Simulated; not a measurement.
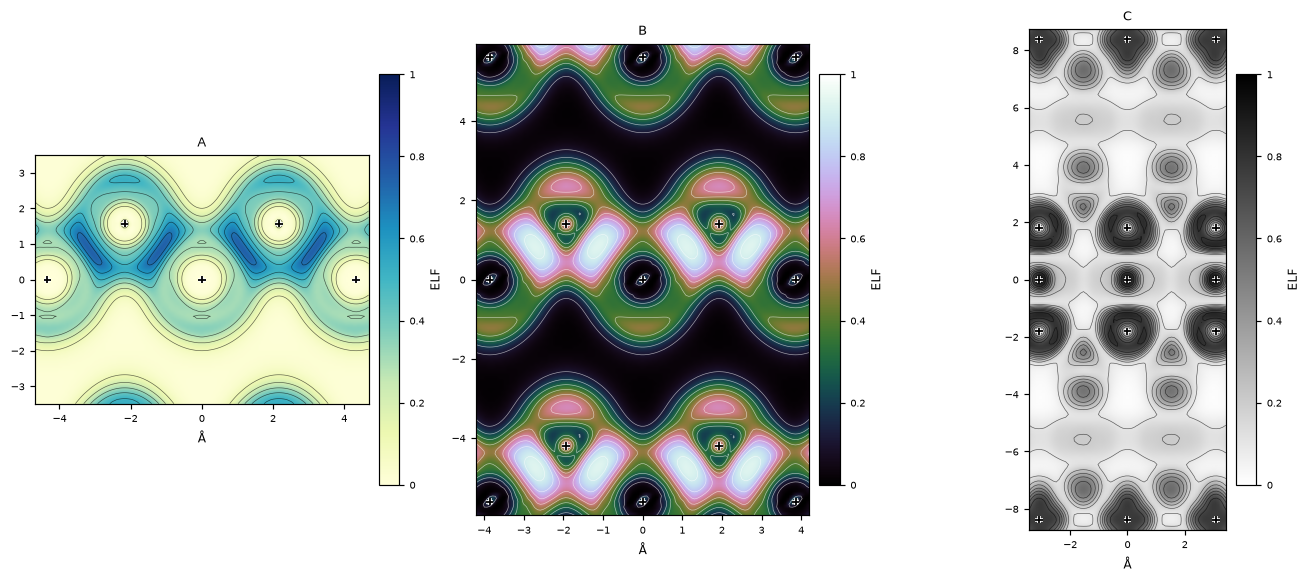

The electron localisation function of 3 systems, each on a plane through atoms (crosses mark nuclei in the plane).

Level of theory: DFT, r2SCAN, plane waves, PAW.

System 1: CuRhO₂, the (100) plane of the conventional cell. Space group R-3m; started from the delafossite (3R) prototype, which need not be the ambient phase; changed on purpose from its base cell (uniaxial z strain -1.5%); computed pressure about 4 GPa in this cell; computed without spin polarisation.

System 2: SiGe, the (010) plane of the conventional cell. Space group I-4m2; started from the zincblende prototype, which need not be the ambient phase; changed on purpose from its base cell (epitaxial xy strain -1.6%).

System 3: SnGe, the (010) plane of the conventional cell. Space group I-4m2; started from the zincblende prototype, which need not be the ambient phase; changed on purpose from its base cell (uniaxial x strain +2.4%).

Match each panel to its system.

Panel A is system 3, SnGe: the plane holds Sn and Ge. Sn–Ge (2.68 Å): the ELF peaks at about 0.75 between the atoms. Panel B is system 2, SiGe: the plane holds Ge and Si. Si–Ge (2.38 Å): the ELF peaks at about 0.95 between the atoms, as expected for a shared electron pair. Panel C is system 1, CuRhO₂: the plane holds Cu, Rh and O. Cu–O (1.80 Å): the ELF peaks at about 0.85 in the valence shell of O, 0.6 Å from its nucleus, and is about 0.25 at the midpoint (no localised pair shows between them).

Time and hardware: 3 timed runs behind this (r2SCAN single point; inputs of 2 to 4 atoms) took 1.3 to 5.4 s of wall time each, on 4 threads (processor not recorded). Launch command: `dft run input.yaml --threads 4 --pin off --max-ram 3686MiB --backend cpu --events-out ev --progress --plain --runs-dir out`. The program was a development build.
